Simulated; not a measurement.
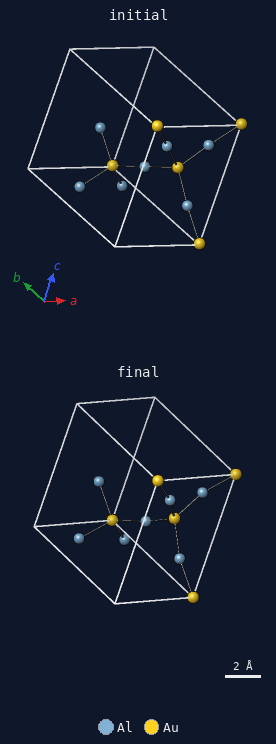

The structure of crystalline Al$_{2}$Au (built on the beta-cristobalite_227 type) (coarse preliminary run) before (top) and after (bottom) a relaxation, at one scale.

A ball-and-stick model of the cell of the calculation, reduced to other axes, seen from a free direction. Lengths and directions refer to the drawn axes.

The calculation used DFT PBE, scalar-relativistic, plane waves, PAW.

The input:
```yaml
crystal:
  lattice:
    - [-0.0508383372, 5.4827125857, 5.6376797779]
    - [5.5235993145, 0.0072126644, 5.5796287763]
    - [5.579499716, 5.4805619856, -0.0486877371]
  atoms:
    - { symbol: Al, position: [0.1264797861, 0.1183563272, 0.1298801925] }
    - { symbol: Al, position: [0.6244132295, 0.1271296021, 0.1273005663] }
    - { symbol: Al, position: [0.1128634781, 0.1300076231, 0.6321261665] }
    - { symbol: Al, position: [0.1345149758, 0.6207814427, 0.1229803229] }
    - { symbol: Au, position: [0.0106575883, 0.0049414728, -0.0085461942] }
    - { symbol: Au, position: [0.2410709421, 0.2487835321, 0.2462589461] }
basis:
  ecutwfc: 420
kpoints:
  mp_grid: { grid: [4, 4, 4] }
hamiltonian:
  xc: pbe
scf:
  occupations: { method: gaussian, width: 0.1 }
output:
  forces: true
  stress: true
  eigenvalues: true
relax:
  adjacent_minimum: "off"
  f_tol: 0.015
  max_steps: 120
  cell: { stress_tol: 0.15 }
```

Command:
```bash
dft run input.yaml --threads 1 --pin off --max-ram 2560MiB --backend cpu --events-out ev --progress --plain --runs-dir out
```

What changed between the two?

Answer. The largest move relative to the cell is that of Al2, 0.26 Å roughly along [0 −2 1]. Largest moves by element: Al 0.26 Å, Au 0.09 Å. Cell: a 7.814 → 7.638 Å (−2.2 %), b 7.821 → 7.685 Å (−1.7 %), c 7.851 → 8.080 Å (+2.9 %), α 60.1° → 58.0°, β 60.3° → 58.2°, γ 89.0° → 83.1°. Volume −3.0 %. Some distances before and after: Al2–Au5 2.500 → 2.396 Å, Al1–Au6 2.310 → 2.413 Å, Al3–Au6 2.495 → 2.413 Å, Al3–Au5 2.322 → 2.396 Å. Among the angles between lasting bonds that change: Al2–Au6–Al3 109.7° → 127.7°, Al1–Au6–Al4 114.8° → 127.9°, Au5–Al4–Au6 177.0° → 167.3°. The space group, which depends on the tolerance, stays P1 (No. 1). After 9 accepted moves (13 points after the start) the energy has fallen by 35.8 meV per atom. Largest force component: 1.2 eV/Å at the start, 0.0089 eV/Å at the end. Pressure: 0.09 GPa at the start and −0.01 GPa at the end. The line search rejected the trial steps at points 3, 6, 9 of the run, counted from 0. The SCF was repeated once at an unchanged geometry on a basis and grid sized afresh for the cell, which shifted the energy by less than 0.05 meV per atom at most. The run took 7.3 min on 1 thread of Arm Neoverse V2, with other jobs on the host, peak memory 0.65 GiB.
